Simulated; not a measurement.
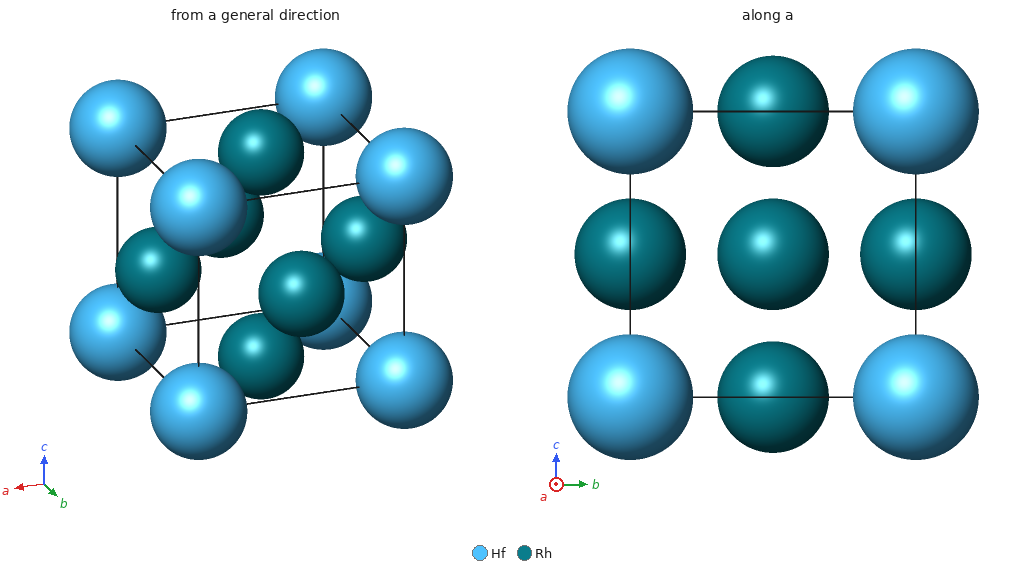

Spheres-only representation of a periodic structure, projected from a general direction and along the a axis. Thin lines show the conventional unit cell, with boundary atoms drawn in all their periodic places.

### Determine the stoichiometry.

HfRh3. The cell holds 1 Hf, 3 Rh, counting shared atoms by their share.

### Identify the Bravais lattice.

Primitive cubic.

### Give the space group.

Pm-3m (No. 221), with Hf on 1a and Rh on 3c.

### What structure family is shown?

Cu₃Au (L1₂) type.

The model was built from a structure type known for this compound. Earlier steps of the study may have refined or changed the cell and positions. A calculation with the program used it as input.

At this level of theory the cell isn't at rest (stretched, at -13 GPa), so its distances can differ from those at equilibrium, the more so the softer the solid.

The PBEsol single point with spin-orbit coupling behind this (4 atoms in its input) took 8.9 s on 8 threads of Arm Neoverse V1, with a peak memory of 1.2 GiB. The host was shared, so the time is rough. The program was a development build.
